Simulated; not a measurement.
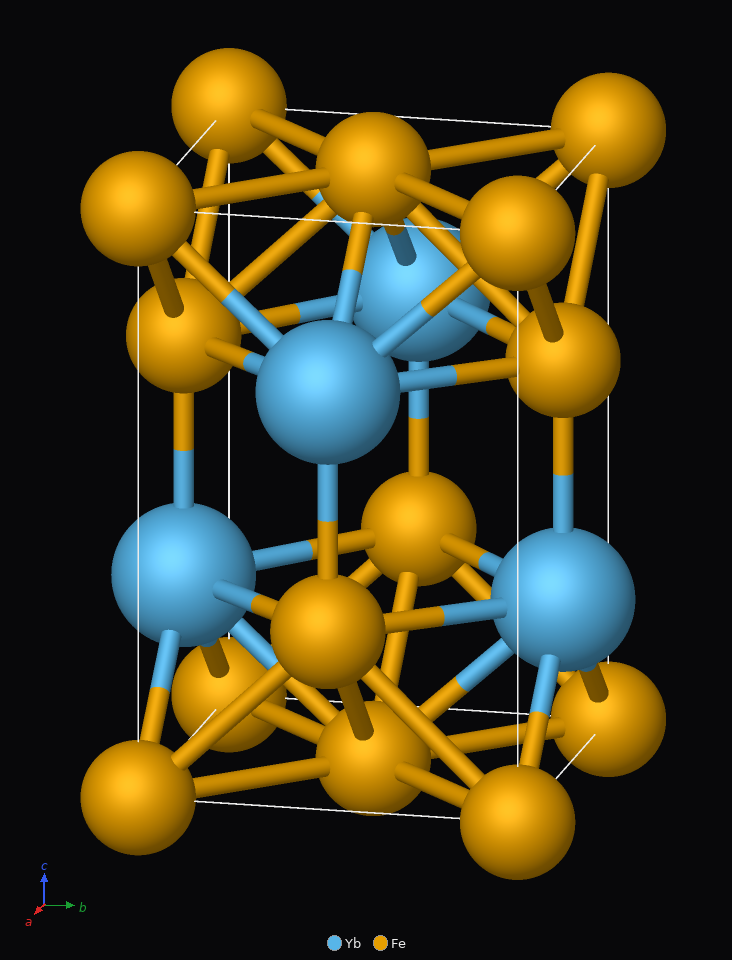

Drawn in the ball-and-stick manner and seen slightly off an axis. The outline marks the conventional unit cell. Cell: a = 3.81 Å, b = 3.81 Å, c = 5.97 Å, α = 90.00°, β = 90.00°, γ = 90.00°.

About the cell: it is a generated cell, made by putting these elements into a known structure type (the compound may or may not exist in this form), and it is unrelaxed. A calculation with the program used it as input.

**Notes on the structure:**

The formula is YbFe2. It is primitive tetragonal, space group P4/nmm (No. 129). In the cell are 2 Yb, 4 Fe, which makes 2 formula units. Each Yb has nine Fe at about 2.4 to 2.7 Å. Fe takes two kinds of site: 2a with eight Fe and four Yb in a cuboctahedral arrangement (about 2.6 to 2.7 Å to Fe, 2.6 Å to Yb); 2c with five Yb and four Fe (about 2.4 to 2.7 Å to Yb, 2.6 Å to Fe). The bonds build a three-dimensional framework.

All computed values are from the program, DFT, PAW plane waves, PBE. Settings: a kinetic-energy cutoff of 420 eV, Brillouin-zone sampling on a 6×6×4 mesh, Fermi-Dirac smearing of 0.1 eV, collinear spins.

**Which atoms carry magnetic moments in this run, and how do they order?**

The state reached is ferromagnetic. Sizes: Yb 0.4 μB and Fe 2.1 to 2.2 μB; net moment 9.0 μB in the run's cell of 6 atoms.

**Is it conducting or gapped at this level?**

No gap: in this calculation bands cross the Fermi level.

**List the Bader charges.**

Yb +0.84 e; Fe -0.48 to -0.35 e.

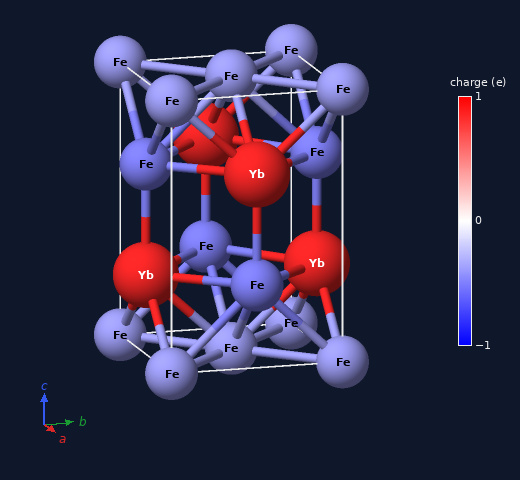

The atoms coloured by those charges. The run's cell of 6 atoms is drawn.

**Does this geometry sit at a stationary point of the energy?**

No. The largest force is 2.48 eV/Å, on Fe. The pressure is 19.1 GPa, so the cell would expand.

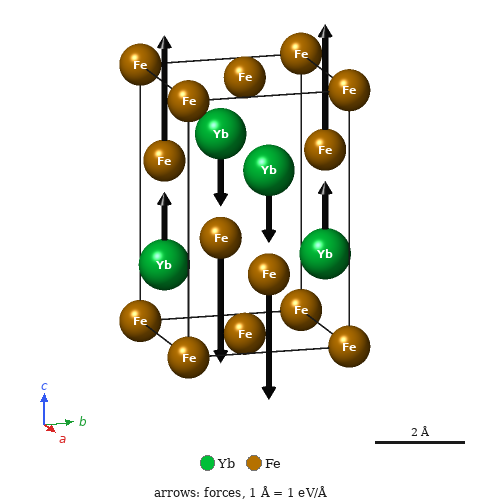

The forces as arrows. The run's cell of 6 atoms is drawn.

Cost: the run behind this (6 atoms in its input) took 5.1 min of wall time on one thread (processor not recorded). The program was a development build.
